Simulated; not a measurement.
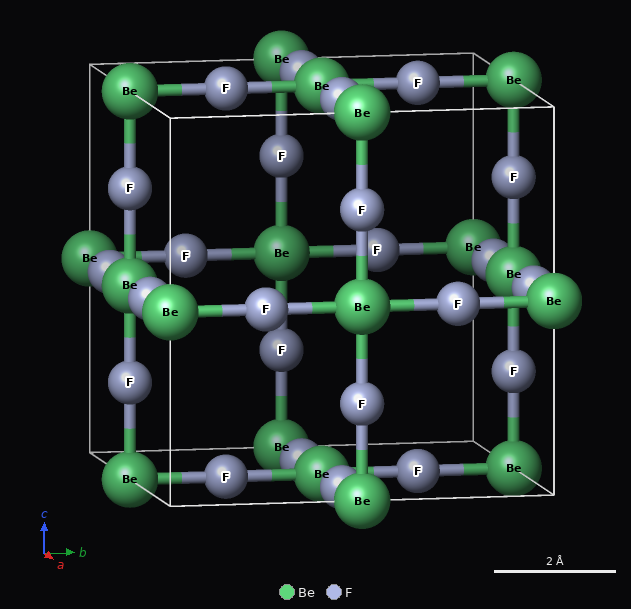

An orthographic ball-and-stick view of the structure, slightly off an axis. The frame is the conventional unit cell; atoms at its boundary are shown with their periodic copies. Cell: a = 6.51 Å, b = 6.51 Å, c = 6.51 Å, α = 90.00°, β = 90.00°, γ = 90.00°.

The structure comes from a structure type filled with these elements by a generator (whether the compound takes this form wasn't checked). Earlier steps of the study may have refined or changed the cell and positions. It was the input of a calculation with the program.

In words:

Chemical formula BeF2. The lattice is body-centred cubic and the space group Im-3m (No. 229). The cell has 18 atoms, namely 6 Be, 12 F. Each Be atom has four F in a square planar arrangement at about 1.6 Å around it. The neighbours of F are two Be in a linear arrangement at about 1.6 Å. The bonds build a three-dimensional framework.

Method: DFT PBE, scalar-relativistic, plane waves, PAW; a basis cut at 420 eV, k-points about 0.23 Å⁻¹ apart, Gaussian smearing of 0.02 eV, no spin polarisation.

Is the electronic structure metallic or gapped?

An insulator at this level, with a gap of 5.62 eV, indirect.

Give the Bader charge of each element.

Be +1.79 e; F -0.89 e.

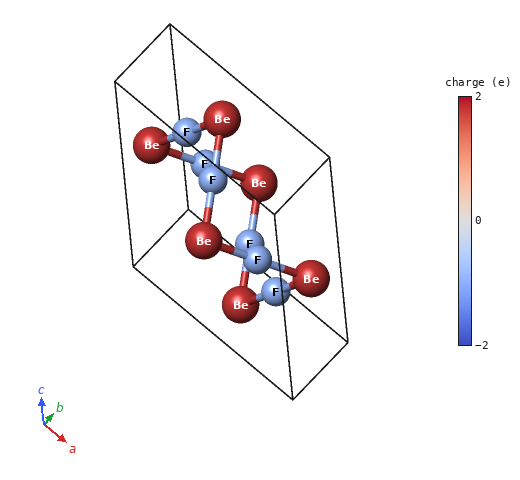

The atoms coloured by those charges. The run's cell of 9 atoms is drawn, so axes and origin can differ from the first picture.

Do the forces and the stress vanish for this geometry?

Yes. All forces vanish to within 0.01 eV/Å. The pressure is 0.0 GPa, close to zero.

The PBE single point behind this (9 atoms in its input) took 67 s of wall time on one thread of Arm Neoverse V1, with a peak memory of 0.51 GiB. The command was `dft run input.yaml --threads 1 --pin off --max-ram 2560MiB --backend cpu --events-out ev --progress --plain --runs-dir out`. The host was shared, and the program was a development build.
